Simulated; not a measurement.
# C on Ti(0001): change of the work function, part 2 of 5

How does C on the top site change the work function of Ti(0001) as the layer fills?

Plane-wave DFT, PBE, built-in PAW.

So far, work function, upper face (eV): step 2 (the clean slab) 4.37.

## (3) The covered slab, k-mesh 4×4×1, coverage 0.111 ML

System of this step: C/Ti(0001). The cell holds 37 atoms: 36 Ti and 1 C. Its edges and angles: a = 8.850 Å, b = 8.850 Å, c = 27.281 Å, α = 90.0°, β = 90.0°, γ = 60.0°. Vacuum lies along c.

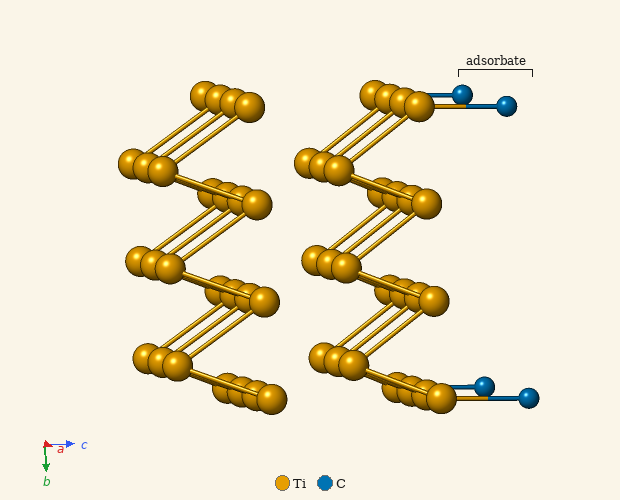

The cell of this step (titanium orange, carbon blue). Bonds to atoms that aren't drawn are left out. Some periodic images of atoms are drawn too.

The clean slab as it ended is repeated in the plane and the adsorbate is set on one face; the cell's size fixes the coverage, and the k-mesh shrinks with it to keep the sampling density about even. Adsorbate and upper layers relax, since the dipole depends on the height.

File input.yaml:

```yaml
crystal:
  lattice:
    - [8.8500000001, 0.0, 0.0]
    - [4.425, 7.6643248235, 0.0]
    - [0.0, 0.0, 27.2812786787]
  atoms:
    - { symbol: Ti, position: [0.2222222222, 0.2222222222, 0.3298965604] }
    - { symbol: Ti, position: [0.0, 0.0, 0.415753973] }
    - { symbol: Ti, position: [0.2222222222, 0.2222222222, 0.5041040772] }
    - { symbol: Ti, position: [0.0, 0.0, 0.5835972304] }
    - { symbol: Ti, position: [0.2222222222, 0.5555555556, 0.3298965604] }
    - { symbol: Ti, position: [0.0, 0.3333333333, 0.415753973] }
    - { symbol: Ti, position: [0.2222222222, 0.5555555556, 0.5041040772] }
    - { symbol: Ti, position: [0.0, 0.3333333333, 0.5835972304] }
    - { symbol: Ti, position: [0.2222222222, 0.8888888889, 0.3298965604] }
    - { symbol: Ti, position: [0.0, 0.6666666667, 0.415753973] }
    - { symbol: Ti, position: [0.2222222222, 0.8888888889, 0.5041040772] }
    - { symbol: Ti, position: [0.0, 0.6666666667, 0.5835972304] }
    - { symbol: Ti, position: [0.5555555556, 0.2222222222, 0.3298965604] }
    - { symbol: Ti, position: [0.3333333333, 0.0, 0.415753973] }
    - { symbol: Ti, position: [0.5555555556, 0.2222222222, 0.5041040772] }
    - { symbol: Ti, position: [0.3333333333, 0.0, 0.5835972304] }
    - { symbol: Ti, position: [0.5555555556, 0.5555555556, 0.3298965604] }
    - { symbol: Ti, position: [0.3333333333, 0.3333333333, 0.415753973] }
    - { symbol: Ti, position: [0.5555555556, 0.5555555556, 0.5041040772] }
    - { symbol: Ti, position: [0.3333333333, 0.3333333333, 0.5835972304] }
    - { symbol: Ti, position: [0.5555555556, 0.8888888889, 0.3298965604] }
    - { symbol: Ti, position: [0.3333333333, 0.6666666667, 0.415753973] }
    - { symbol: Ti, position: [0.5555555556, 0.8888888889, 0.5041040772] }
    - { symbol: Ti, position: [0.3333333333, 0.6666666667, 0.5835972304] }
    - { symbol: Ti, position: [0.8888888889, 0.2222222222, 0.3298965604] }
    - { symbol: Ti, position: [0.6666666667, 0.0, 0.415753973] }
    - { symbol: Ti, position: [0.8888888889, 0.2222222222, 0.5041040772] }
    - { symbol: Ti, position: [0.6666666667, 0.0, 0.5835972304] }
    - { symbol: Ti, position: [0.8888888889, 0.5555555556, 0.3298965604] }
    - { symbol: Ti, position: [0.6666666667, 0.3333333333, 0.415753973] }
    - { symbol: Ti, position: [0.8888888889, 0.5555555556, 0.5041040772] }
    - { symbol: Ti, position: [0.6666666667, 0.3333333333, 0.5835972304] }
    - { symbol: Ti, position: [0.8888888889, 0.8888888889, 0.3298965604] }
    - { symbol: Ti, position: [0.6666666667, 0.6666666667, 0.415753973] }
    - { symbol: Ti, position: [0.8888888889, 0.8888888889, 0.5041040772] }
    - { symbol: Ti, position: [0.6666666667, 0.6666666667, 0.5835972304] }
    - { symbol: C, position: [0.0, 0.0, 0.6701034396] }
kpoints:
  mp_grid: { grid: [4, 4, 1] }
hamiltonian:
  xc: pbe
scf:
  occupations: { method: fermi_dirac, width: 0.1 }
  convergence: { dr2_threshold: 1.0e-08 }
efield:
  axis: 3
  dipole_correction: true
  ramp_position: 0.97
  ramp_width: 0.06
relax:
  f_tol: 0.02
  max_steps: 60
  constraints:
    - { sites: [0, 1, 4, 5, 8, 9, 12, 13, 16, 17, 20, 21, 24, 25, 28, 29, 32, 33] }
output:
  bader: true
  write_potential: true
  write_density: true
  volumetric_format: npy
```

Launch:

```
dft run input.yaml --threads 4 --pin off --max-ram 12288MiB --backend cpu --events-out ev --progress --plain --runs-dir out
```

Numbers of over 12 decimals in the logs are rounded to 6 here.

Log:

```text
[...]
Crystal: 37 atoms, lattice volume = 1850.469 Å³
Basis set: ecut = 420 eV, 36145 PW (Γ), exchange–correlation on 120×120×384 points (8 copies of the dense FFT grid, shifted against one another)
Bands: 262, of which v1, the nominal top of the filled ones, is band 218 counted from 1 (217 counted from 0)
Symmetry: 6 space group operations
[...]
k-points: 4 of 16 (time reversal used)
[...]
SCF iter   1: F=—  HF=-90218.254730 eV  |F-HF|=—  |Δ(HF+E_count)|=         —  Δρ=6.11e-3  dr2=5.22e0  ethr=1.77e-3  p=-0.313 e·Å  D=-3.06e-2 V/Å  ΔV_dip=0.83 eV  dr2_dipole=1.05e0  V_vac-E_F(+/−)=4.93/4.10 eV  ⟨swp⟩=10.8  Hψ=5190  notcnv=0
[...]
SCF iter  11: F=-90218.183238 eV  HF=-90218.183238 eV  |F-HF|=3.23e-9  |Δ(HF+E_count)|=   1.76e-8  Δρ=2.33e-7  dr2=2.37e-9  ethr=2.29e-12  p=-0.244 e·Å  D=-2.38e-2 V/Å  ΔV_dip=0.65 eV  dr2_dipole=1.29e-10  V_vac-E_F(+/−)=5.07/4.42 eV  ⟨swp⟩=12.0  Hψ=6483  notcnv=0
SCF 1 converged in 11 iterations: F = -90218.183238 eV  dr2 = 2.37e-9
[...]
relax step   1: F+E_penalty+E_count = -90218.18323812 eV  Δ(F+E_penalty+E_count) = +0.000e0 eV  max|allowed force component| = 3.409e0 eV/Å  Δτ_max = 0.0000 Å  (11 SCF iters, accepted)
[...]
SCF iter  11: F=-90219.001228 eV  HF=-90219.001228 eV  |F-HF|=1.77e-8  |Δ(HF+E_count)|=   4.92e-7  Δρ=3.87e-7  dr2=5.46e-9  ethr=2.29e-12  p=-0.225 e·Å  D=-2.20e-2 V/Å  ΔV_dip=0.60 eV  dr2_dipole=2.03e-10  V_vac-E_F(+/−)=5.02/4.42 eV  ⟨swp⟩=17.2  Hψ=10330  notcnv=0
SCF 2 converged in 11 iterations: F = -90219.001228 eV  dr2 = 5.46e-9
relax step   2: F+E_penalty+E_count = -90219.00122840 eV  Δ(F+E_penalty+E_count) = -8.180e-1 eV  max|allowed force component| = 3.069e0 eV/Å  Δτ_max = 0.1948 Å  (11 SCF iters, accepted)
[...]
SCF iter  11: F=-90219.526292 eV  HF=-90219.526292 eV  |F-HF|=1.43e-8  |Δ(HF+E_count)|=   1.12e-7  Δρ=3.31e-7  dr2=3.42e-9  ethr=2.29e-12  p=-0.183 e·Å  D=-1.79e-2 V/Å  ΔV_dip=0.49 eV  dr2_dipole=2.46e-10  V_vac-E_F(+/−)=4.90/4.41 eV  ⟨swp⟩=13.2  Hψ=9216  notcnv=0
SCF 3 converged in 11 iterations: F = -90219.526292 eV  dr2 = 3.42e-9
[...]
relax step   3: F+E_penalty+E_count = -90219.52629153 eV  Δ(F+E_penalty+E_count) = -5.251e-1 eV  max|allowed force component| = 1.279e0 eV/Å  Δτ_max = 0.1949 Å  (11 SCF iters, accepted)
[...]
relax step   4: F+E_penalty+E_count = -90219.84908193 eV  Δ(F+E_penalty+E_count) = -3.228e-1 eV  max|allowed force component| = 6.738e-1 eV/Å  Δτ_max = 0.1948 Å  (10 SCF iters, accepted)
[...]
relax step   5: F+E_penalty+E_count = -90220.11114271 eV  Δ(F+E_penalty+E_count) = -2.621e-1 eV  max|allowed force component| = 2.654e-1 eV/Å  Δτ_max = 0.1935 Å  (11 SCF iters, accepted)
[...]
relax step   6: F+E_penalty+E_count = -90220.20891212 eV  Δ(F+E_penalty+E_count) = -9.777e-2 eV  max|allowed force component| = 1.236e-1 eV/Å  Δτ_max = 0.1951 Å  (11 SCF iters, accepted)
SCF iter   1: F=—  HF=-90220.218520 eV  |F-HF|=—  |Δ(HF+E_count)|=         —  Δρ=1.09e-3  dr2=1.51e-1  ethr=2.55e-4  p=-0.034 e·Å  D=-3.33e-3 V/Å  ΔV_dip=0.09 eV  dr2_dipole=3.44e-2  V_vac-E_F(+/−)=4.50/4.41 eV  ⟨swp⟩=2.0  Hψ=1648  notcnv=0
[...]
SCF iter  10: F=-90220.213804 eV  HF=-90220.213804 eV  |F-HF|=1.53e-8  |Δ(HF+E_count)|=   1.88e-8  Δρ=2.95e-7  dr2=2.97e-9  ethr=2.29e-12  p=-0.039 e·Å  D=-3.85e-3 V/Å  ΔV_dip=0.11 eV  dr2_dipole=3.10e-10  V_vac-E_F(+/−)=4.52/4.41 eV  ⟨swp⟩=10.0  Hψ=5992  notcnv=0
SCF 7 converged in 10 iterations: F = -90220.213804 eV  dr2 = 2.97e-9
[...]
relax step   7: F+E_penalty+E_count = -90220.21380379 eV  Δ(F+E_penalty+E_count) = -4.892e-3 eV  max|allowed force component| = 1.851e-2 eV/Å  Δτ_max = 0.0180 Å  (10 SCF iters, accepted)
NSCF: frozen V_eff on 4 k-points
[...]
SCF converged after 10 iterations
Free energy (F): -90220.213804 eV
[...]
Internal energy: -90217.990451 eV  (E = F + TS)
E sigma→0 (E₀):  -90219.102127 eV
Entropy (-TS):   -2.223353 eV (-60.091 meV/atom)
Fermi energy:    1.735997 eV
Dipole field:    D = -0.003843 V/Å  (p = -0.039303 e·Å, saw-weighted, corrected)
Work function:   Φ+ = 4.5183 eV   Φ− = 4.4134 eV
[...]
--- Forces (eV/Å), atoms counted from 1 ---
  atom   1  Ti     0.03138979     0.01812290     0.61770826
  atom   2  Ti    -0.00000000    -0.00000000    -0.33081550
  atom   3  Ti    -0.01535449    -0.00886492     0.00942969
  atom   4  Ti     0.00000000    -0.00000000     0.01782720
  atom   5  Ti     0.00000000    -0.03624580     0.61770826
  atom   6  Ti     0.11747457     0.02883892    -0.73662994
  atom   7  Ti    -0.00000000     0.01772984     0.00942969
  atom   8  Ti    -0.00439277    -0.00225895     0.00647328
  atom   9  Ti    -0.04446952     0.02567449     0.52751493
  atom  10  Ti     0.03376205    -0.11615542    -0.73662994
  atom  11  Ti    -0.00402375     0.00232311    -0.00724439
  atom  12  Ti    -0.00024008     0.00493373     0.00647328
  atom  13  Ti    -0.03138979     0.01812290     0.61770826
  atom  14  Ti     0.08371252     0.08731650    -0.73662994
  atom  15  Ti     0.01535449    -0.00886492     0.00942969
  atom  16  Ti    -0.00415269    -0.00267478     0.00647328
  atom  17  Ti     0.04535576     0.02618616     0.61041727
  atom  18  Ti    -0.00000000    -0.00000000    -0.33414268
  atom  19  Ti    -0.00016639    -0.00009607     0.00629499
  atom  20  Ti     0.00000000     0.00000000    -0.01851377
  atom  21  Ti     0.00000000    -0.05237232     0.61041727
  atom  22  Ti    -0.03376205    -0.11615542    -0.73662994
  atom  23  Ti    -0.00000000     0.00019213     0.00629499
  atom  24  Ti     0.00024008     0.00493373     0.00647328
  atom  25  Ti     0.00000000    -0.05134898     0.52751493
  atom  26  Ti    -0.08371252     0.08731650    -0.73662994
  atom  27  Ti     0.00000000    -0.00464623    -0.00724439
  atom  28  Ti     0.00415269    -0.00267478     0.00647328
  atom  29  Ti    -0.04535576     0.02618616     0.61041727
  atom  30  Ti    -0.11747457     0.02883892    -0.73662994
  atom  31  Ti     0.00016639    -0.00009607     0.00629499
  atom  32  Ti     0.00439277    -0.00225895     0.00647328
  atom  33  Ti     0.04446952     0.02567449     0.52751493
  atom  34  Ti    -0.00000000    -0.00000000    -0.23036754
  atom  35  Ti     0.00402375     0.00232311    -0.00724439
  atom  36  Ti     0.00000000    -0.00000000    -0.01418579
  atom  37  C     -0.00000000     0.00000000    -0.00128700
  max |Σ_I F_I| component: 6.28e-5 eV/Å
--- Band table (eV) ---
  k-point 0: bands = [... 214 lower, 1.7640, 1.7711, 1.7744, 1.7744, 1.7998, 1.7998, 1.8277, 1.8338, ... 40 higher]
  k-point 1: bands = [... 214 lower, 1.6757, 1.6913, 1.7030, 1.7489, 1.7829, 1.7874, 1.8121, 1.8418, ... 40 higher]
  k-point 2: bands = [... 214 lower, 1.6277, 1.6629, 1.7004, 1.7325, 1.7326, 1.7519, 1.8119, 1.8346, ... 40 higher]
  k-point 3: bands = [... 214 lower, 1.6464, 1.6639, 1.6850, 1.7196, 1.7535, 1.7688, 1.7723, 1.8072, ... 40 higher]
--- Relaxed structure (7 steps of the walk, 7 accepted, 0 SCFs on fresh bases) ---
  F+E_penalty+E_count = -90220.21380379 eV   max|allowed force component| = 1.851e-2 eV/Å
  atoms:
    - { symbol: Ti, position: [0.222222, 0.222222, 0.329897] }
    - { symbol: Ti, position: [0, 0, 0.415754] }
    - { symbol: Ti, position: [0.214490, 0.214490, 0.505818] }
    - { symbol: Ti, position: [-1.748047786785625e-18, 0, 0.568274] }
    - { symbol: Ti, position: [0.222222, 0.555556, 0.329897] }
    - { symbol: Ti, position: [-2.7755575615628914e-17, 0.3333333333, 0.415754] }
    - { symbol: Ti, position: [0.214490, 0.571020, 0.505818] }
    - { symbol: Ti, position: [-0.0052983, 0.328655, 0.587768] }
    - { symbol: Ti, position: [0.222222, 0.888889, 0.329897] }
    - { symbol: Ti, position: [-1.1102230246251565e-16, 0.6666666667, 0.415754] }
    - { symbol: Ti, position: [0.246357, 0.876822, 0.499680] }
    - { symbol: Ti, position: [-0.0052983, 0.676644, 0.587768] }
    - { symbol: Ti, position: [0.555556, 0.2222222222, 0.329897] }
    - { symbol: Ti, position: [0.333333, -1.6503315231684076e-17, 0.415754] }
    - { symbol: Ti, position: [0.571020, 0.214490, 0.505818] }
    - { symbol: Ti, position: [0.328655, -0.0052983, 0.587768] }
    - { symbol: Ti, position: [0.555556, 0.555556, 0.329897] }
    - { symbol: Ti, position: [0.333333, 0.333333, 0.415754] }
    - { symbol: Ti, position: [0.548272, 0.548272, 0.505296] }
    - { symbol: Ti, position: [0.333333, 0.333333, 0.580746] }
    - { symbol: Ti, position: [0.555556, 0.888889, 0.329897] }
    - { symbol: Ti, position: [0.3333333333, 0.6666666667, 0.415754] }
    - { symbol: Ti, position: [0.548272, 0.903457, 0.505296] }
    - { symbol: Ti, position: [0.328655, 0.676644, 0.587768] }
    - { symbol: Ti, position: [0.8888888889, 0.222222, 0.329897] }
    - { symbol: Ti, position: [0.666667, -1.6503315231886025e-17, 0.415754] }
    - { symbol: Ti, position: [0.876822, 0.246357, 0.499680] }
    - { symbol: Ti, position: [0.676644, -0.0052983, 0.587768] }
    - { symbol: Ti, position: [0.888889, 0.555556, 0.329897] }
    - { symbol: Ti, position: [0.666667, 0.3333333333, 0.415754] }
    - { symbol: Ti, position: [0.903457, 0.548272, 0.505296] }
    - { symbol: Ti, position: [0.676644, 0.328655, 0.587768] }
    - { symbol: Ti, position: [0.8888888889, 0.888889, 0.329897] }
    - { symbol: Ti, position: [0.666667, 0.666667, 0.415754] }
    - { symbol: Ti, position: [0.876822, 0.876822, 0.499680] }
    - { symbol: Ti, position: [0.666667, 0.666667, 0.581106] }
    - { symbol: C, position: [-3.991250552090353e-18, 0, 0.635117] }
--- Bader charges: 37 sites ---
  site symbol  charge [e]  shift [e] shared [e]
     0     Ti     -0.0575     0.0000    -0.0648
     1     Ti      0.2058     0.0000     0.2058
     2     Ti      0.1931     0.0000     0.1926
     3     Ti      0.4273     0.0022     0.4273
     4     Ti     -0.0575     0.0000    -0.0575
     5     Ti      0.0330     0.0000     0.0314
     6     Ti      0.1931     0.0000     0.1931
     7     Ti      0.0921     0.0000     0.0921
     8     Ti     -0.0621     0.0000    -0.0621
     9     Ti      0.0289     0.0000     0.0289
    10     Ti     -0.0220     0.0001    -0.0220
    11     Ti      0.0922     0.0000     0.0922
    12     Ti     -0.0575     0.0000    -0.0575
    13     Ti      0.0330     0.0000     0.0314
    14     Ti      0.1931     0.0000     0.1931
    15     Ti      0.0921     0.0000     0.0921
    16     Ti     -0.0539     0.0000    -0.0539
    17     Ti      0.0867     0.0000     0.0867
    18     Ti     -0.0670     0.0000    -0.0670
    19     Ti     -0.0657     0.0000    -0.0657
    20     Ti     -0.0539     0.0000    -0.0539
    21     Ti      0.0245     0.0000     0.0245
    22     Ti     -0.0669     0.0000    -0.0669
    23     Ti      0.0921     0.0000     0.0921
    24     Ti     -0.0621     0.0000    -0.0621
    25     Ti      0.0290     0.0000     0.0290
    26     Ti     -0.0220     0.0001    -0.0220
    27     Ti      0.0921     0.0000     0.0921
    28     Ti     -0.0539     0.0000    -0.0539
    29     Ti      0.0245     0.0000     0.0245
    30     Ti     -0.0670     0.0000    -0.0670
    31     Ti      0.0922     0.0000     0.0922
    32     Ti     -0.0621     0.0000    -0.0621
    33     Ti      0.1688     0.0000     0.1688
    34     Ti     -0.0221     0.0001    -0.0221
    35     Ti     -0.1093     0.0000    -0.1093
    36      C     -1.2202     0.0025    -1.2202
  maxima off the nuclei: 1, with 0.0110 electrons
  on the straight line to a nucleus their density falls by 1.7e-6 of itself; PAW files or a low cutoff
  can make one that falls by little (a run on other files and one at a higher cutoff tell): if they did, read the shared
  charge, to which what the maxima have on the atom's side is counted
  estimated error of the sums over rays = 8.1e-4 e
```

Run time: 19 min. Hardware: 4 threads of Arm Neoverse V1, shared host; peak memory 7.9 GiB.

Step by step:

| step | energy less that of the first step (eV) | largest force component (eV/Å) |
| --- | --- | --- |
| 1 | 0.0000 | 3.4087 |
| 2 | -0.8180 | 3.0691 |
| 3 | -1.3431 | 1.2792 |
| 4 | -1.6658 | 0.6738 |
| 5 | -1.9279 | 0.2654 |
| 6 | -2.0257 | 0.1236 |
| 7 | -2.0306 | 0.0185 |

The run keeps the 6 symmetry operations that it works with, so distortions that break them were not tested.

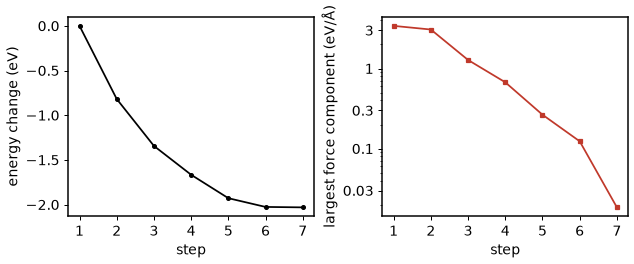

Energy and largest force along the relaxation.

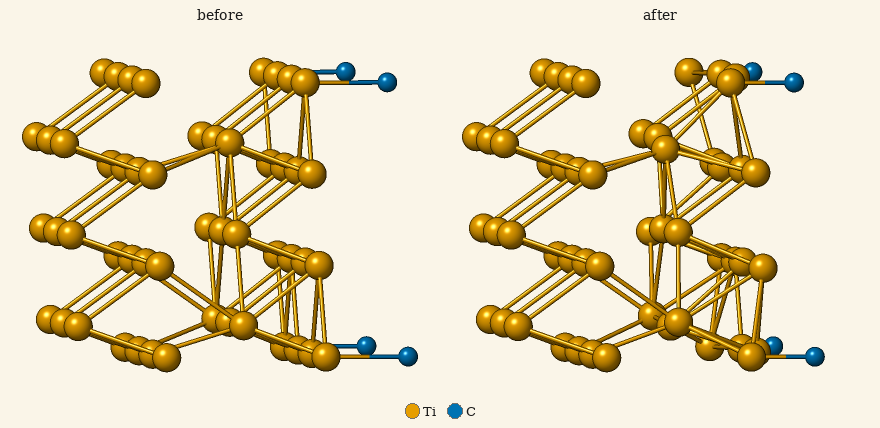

Before and after, at one scale. Bonds to atoms that aren't drawn are left out.

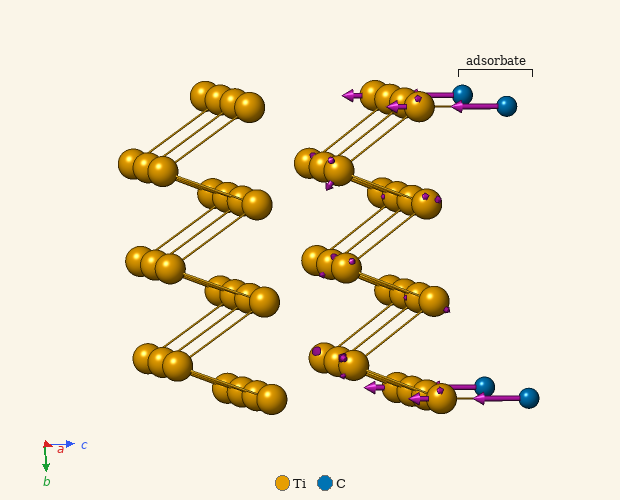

Displacements in the relaxation, exaggerated; the longest in the cell stands for 0.95 Å. Bonds to atoms that aren't drawn are left out. Some periodic images of atoms are drawn too.

The atoms that moved most (Å):

```
atom      dx      dy      dz  length
 C37   0.000   0.000  -0.954   0.954
 Ti4   0.000   0.000  -0.418   0.418
Ti35  -0.160  -0.092  -0.121   0.221
Ti11   0.160  -0.092  -0.121   0.221
Ti27   0.000   0.185  -0.121   0.221
 Ti8  -0.068  -0.036   0.114   0.137
Ti32   0.068  -0.036   0.114   0.137
Ti28   0.065  -0.041   0.114   0.137
```

The relaxed structure:

```xyz
37
Lattice="8.8500 0.0000 0.0000 4.4250 7.6643 0.0000 0.0000 0.0000 27.2813" Properties=species:S:1:pos:R:3
Ti    2.9500    1.7032    9.0000
Ti    0.0000    0.0000   11.3423
Ti    2.8474    1.6439   13.7994
Ti    0.0000    0.0000   15.5032
Ti    4.4250    4.2580    9.0000
Ti    1.4750    2.5548   11.3423
Ti    4.4250    4.3765   13.7994
Ti    1.4074    2.5189   16.0351
Ti    5.9000    6.8127    9.0000
Ti    2.9500    5.1095   11.3423
Ti    6.0602    6.7202   13.6319
Ti    2.9473    5.1860   16.0351
Ti    5.9000    1.7032    9.0000
Ti    2.9500    0.0000   11.3423
Ti    6.0026    1.6439   13.7994
Ti    2.8851   -0.0406   16.0351
Ti    7.3750    4.2580    9.0000
Ti    4.4250    2.5548   11.3423
Ti    7.2783    4.2021   13.7851
Ti    4.4250    2.5548   15.8435
Ti    8.8500    6.8127    9.0000
Ti    5.9000    5.1095   11.3423
Ti    8.8500    6.9244   13.7851
Ti    5.9027    5.1860   16.0351
Ti    8.8500    1.7032    9.0000
Ti    5.9000    0.0000   11.3423
Ti    8.8500    1.8882   13.6319
Ti    5.9649   -0.0406   16.0351
Ti   10.3250    4.2580    9.0000
Ti    7.3750    2.5548   11.3423
Ti   10.4217    4.2021   13.7851
Ti    7.4426    2.5189   16.0351
Ti   11.8000    6.8127    9.0000
Ti    8.8500    5.1095   11.3423
Ti   11.6398    6.7202   13.6319
Ti    8.8500    5.1095   15.8533
C     0.0000    0.0000   17.3268
```

This step gave:

- energy at zero smearing: -90219.1021 eV
- work function, upper face: 4.518 eV
- work function, lower face: 4.413 eV
- dipole along the normal: -0.03930 e·Å
- step between the vacuum levels: 0.1049 eV

Running mean over 2.342 Å of the planar mean; the ramp of the sawtooth is left out. Table of electron's electrostatic potential energy less the Fermi level by z:

| z (Å) | electron's electrostatic potential energy less the Fermi level (eV) |
| --- | --- |
| 4 | 4.41 |
| 6 | 4.23 |
| 8 | -3.13 |
| 10 | -6.59 |
| 12 | -6.43 |
| 14 | -6.94 |
| 16 | -6.78 |
| 18 | 2.54 |
| 20 | 4.50 |
| 22 | 4.52 |
| 24 | 4.52 |

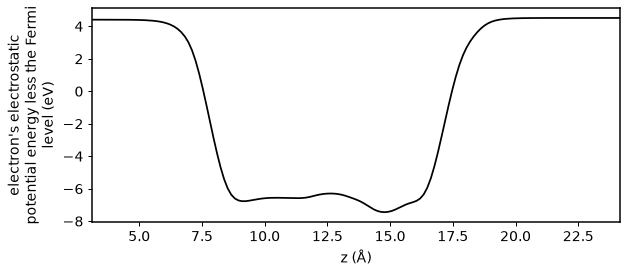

Electron's electrostatic potential energy less the Fermi level against z.

The relaxation took 7 steps and lowered the energy by 2.0 eV; the largest force on the free atoms ends at 0.019 eV/Å.

The covered face has 4.52 eV, +0.15 eV against the clean one; the bare back face has moved by -0.01 eV, a measure of how thin the slab is.

[end of part 2 of 5]

[Logs are printed without paths, hosts, clocks, repeated set-up lines and the standing remarks that a program may print on its own settings, such as how far it seeks lower states.]

[Hosts, paths, dates, database ids (printed as entryN), source tags and the programs' standing remarks are cut or masked in the printed files.]

[Maps of the electrostatic potential energy from the program leave out the sawtooth potential of an applied field or a dipole correction, so their vacuum need not be flat; planar profiles and work functions include it.]
